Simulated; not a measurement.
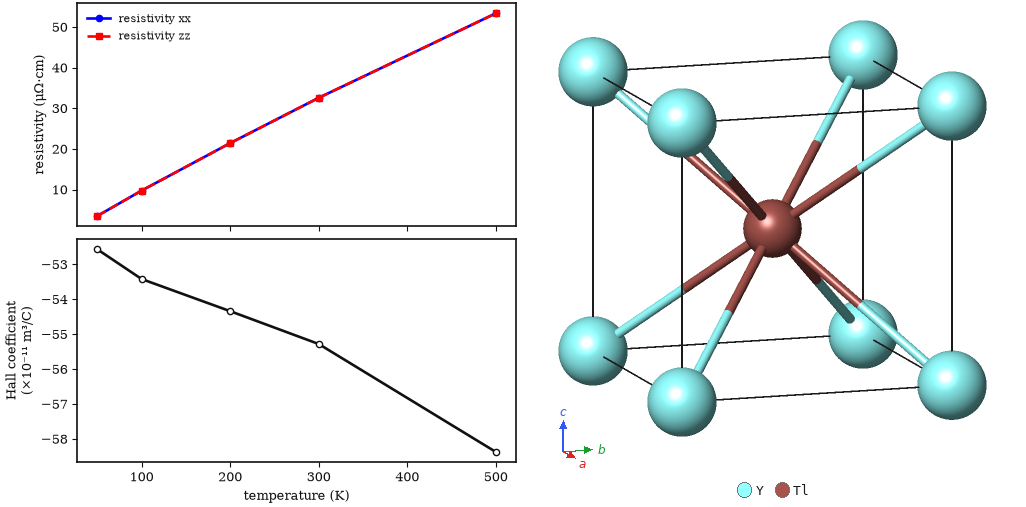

Method: plane-wave density functional theory, PAW datasets, Methfessel-Paxton smearing 0.2 eV: resistivity and Hall coefficient from the Boltzmann equation with scattering by harmonic phonons alone, displaced supercell. Level: PBE, no spin polarisation.

```
    setting      value
    PAW set     soft_2
wave cutoff     420 eV
     k mesh   10×10×10
  supercell  (2, 2, 2)
  fine mesh   20×20×20
```

Cell as given: a = 3.806 Å, b = 3.806 Å, c = 3.806 Å, α = 90.00°, β = 90.00°, γ = 90.00°; 2 atoms.

**Figure.** Resistivity xx, resistivity zz and Hall coefficient against temperature for YTl, space group Pm-3m (No. 221) (cell built by us, not taken from a database). The conventional cell is drawn beside the plot.

The resistivity xx rises from 3.5 μΩ·cm at temperature 50 K to 53.4 μΩ·cm at 500 K. The resistivity zz rises from 3.5 μΩ·cm at temperature 50 K to 53.4 μΩ·cm at 500 K. The Hall coefficient falls from −52.57 ×10⁻¹¹ m³/C at temperature 50 K to −58.37 ×10⁻¹¹ m³/C at 500 K. The transport lambda xx is 0.522. The transport lambda zz is 0.522.

Keep in mind: no spin-orbit coupling, which matters for these elements; not converged in the fine mesh; small supercell, couplings not converged in it.

Cost: the PBE phonon run behind this needed 35 s of wall time on 8 threads of Arm Neoverse V2, with a peak memory of 2.7 GiB. Launch command: `dft run input.yaml --threads 8 --pin off --max-ram 15360MiB --backend cpu --events-out ev --progress --plain --runs-dir out`. The host was shared, and the program was a development build.
